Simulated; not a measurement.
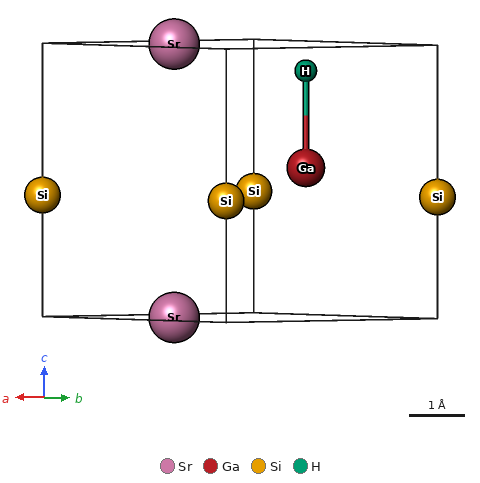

Phonons of solid SrGaSiH (a generated structure), space group P3m1 (No. 156), at the zone centre. The picture is a ball-and-stick view of the cell of the calculation, seen from a free direction. Only the shorter bonds are drawn.

The calculation used DFT PBE, scalar-relativistic, plane waves, PAW.

Input
```yaml
crystal:
  lattice:
    - [4.1912693495, 0.0, 0.0]
    - [-2.0956346747, 3.6297457307, 0.0]
    - [0.0, 0.0, 4.9932819596]
  atoms:
    - { symbol: Sr, position: [0.6666666667, 0.3333333333, 0.9992633183] }
    - { symbol: Ga, position: [0.3333333333, 0.6666666667, 0.5490700657] }
    - { symbol: Si, position: [0.0, 0.0, 0.4445911407] }
    - { symbol: H, position: [0.3333333333, 0.6666666667, 0.9039754752] }
basis:
  ecutwfc: 420
kpoints:
  mp_grid: { grid: [12, 12, 8] }
hamiltonian:
  xc: pbe
scf:
  occupations: { method: fixed }
output:
  eigenvalues: true
phonons:
  method: dfpt
  dielectric: true
  rigid_motions: translations
  eigenvectors: true
  qmesh: [2, 2, 2]
  temperatures: { t_max: 1000, t_step: 100 }
  qpath:
    path:
      - [[0.0, 0.0, 0.0], [0.5, 0.0, 0.0], [0.33333333, 0.33333333, 0.0], [0.0, 0.0, 0.0], [0.0, 0.0, 0.5], [0.5, 0.0, 0.5], [0.33333333, 0.33333333, 0.5], [0.0, 0.0, 0.5]]
      - [[0.5, 0.0, 0.5], [0.5, 0.0, 0.0]]
      - [[0.33333333, 0.33333333, 0.5], [0.33333333, 0.33333333, 0.0]]
    npoints: 8
```

Command:
```bash
dft run input.yaml --threads 1 --pin off --max-ram 2560MiB --backend cpu --events-out ev --progress --plain --runs-dir out
```

Frequencies are those without the non-analytic (LO–TO) term.

**Which optical modes does it have, at what frequencies, and is it stable there?**

The calculation's cell holds 4 atoms, so there are 9 optical modes, in 6 levels. The optical modes span 3E + 3A₁. No level is unstable.

| level | symmetry | frequency (cm⁻¹) | activity |
| --- | --- | --- | --- |
| 1 | E | 121 | infrared- and Raman-active |
| 2 | A₁ | 134 | infrared- and Raman-active |
| 3 | A₁ | 195 | infrared- and Raman-active |
| 4 | E | 334 | infrared- and Raman-active |
| 5 | E | 833 | infrared- and Raman-active |
| 6 | A₁ | 1076 | infrared- and Raman-active |

The modes drawn as arrows (one member of each degenerate set):

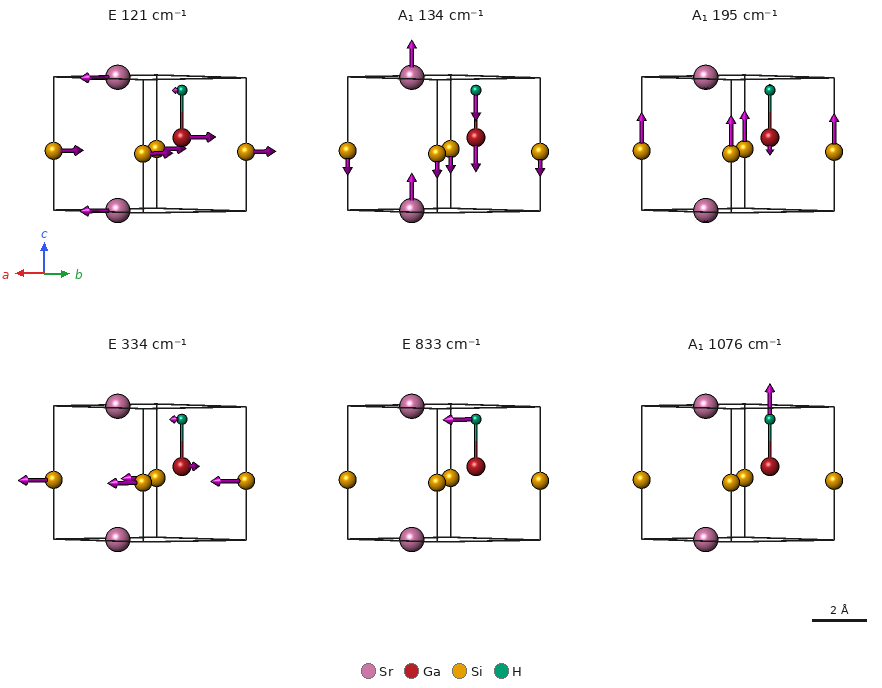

Timing: the PBE phonon run behind this took 42 min on one thread of Intel Xeon at 2.7 GHz, with a peak memory of 1.9 GiB. The host was shared with other jobs. The program was a development build.
